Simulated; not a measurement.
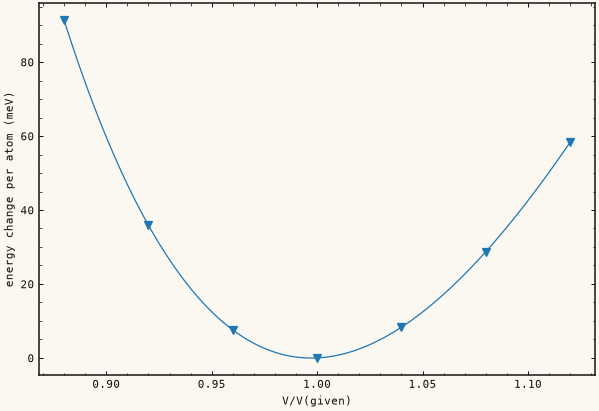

The picture above shows the energy change per atom against V/V(given) for Ag, space group Im-3m (No. 229).

Starting cell:
```
Ag
1.0
    -1.65167    1.65167    1.65167
     1.65167   -1.65167    1.65167
     1.65167    1.65167   -1.65167
Ag
1
Direct
  0.00000 0.00000 0.00000
```

Computed with an electronic-structure code: plane-wave DFT, scalar-relativistic PAW made under PBE with cores redone for the functional, no dispersion; the given relaxed cell is scaled uniformly, energy at zero smearing counts from the unscaled cell, pressure at the given Fermi-Dirac smearing is positive in compression. Level: PBE, no spin polarisation.

```
       setting     value
   wave cutoff    420 eV
smearing width    0.1 eV
        k mesh  15×15×15
```

V(given) is 18.02 Å³/atom.

From this curve and the settings, what does the calculation give for the pressure at the same points?

The pressure falls from 15.92 GPa at V/V(given) 0.88 to −7.41 GPa at 1.12, and changes sign near 1.00.

```
V/V(given)  pressure (GPa)
      0.88           15.92
      0.92            9.04
      0.96            3.78
      1.00           -0.25
      1.04           -3.32
      1.08           -5.66
      1.12           -7.41
```

Time and hardware: 7 timed runs behind this (PBE equation of state) took 1.8 to 4.1 s of wall time each (median 2.2 s), on one thread of Intel Xeon Platinum 8259CL (Skylake/Cascade Lake). Launch command: `dft run input.yaml --threads 1 --pin off --max-ram 3584MiB --backend cpu --events-out ev --progress --plain --runs-dir out`. The hosts were shared, so the times are rough. The program was a development build.
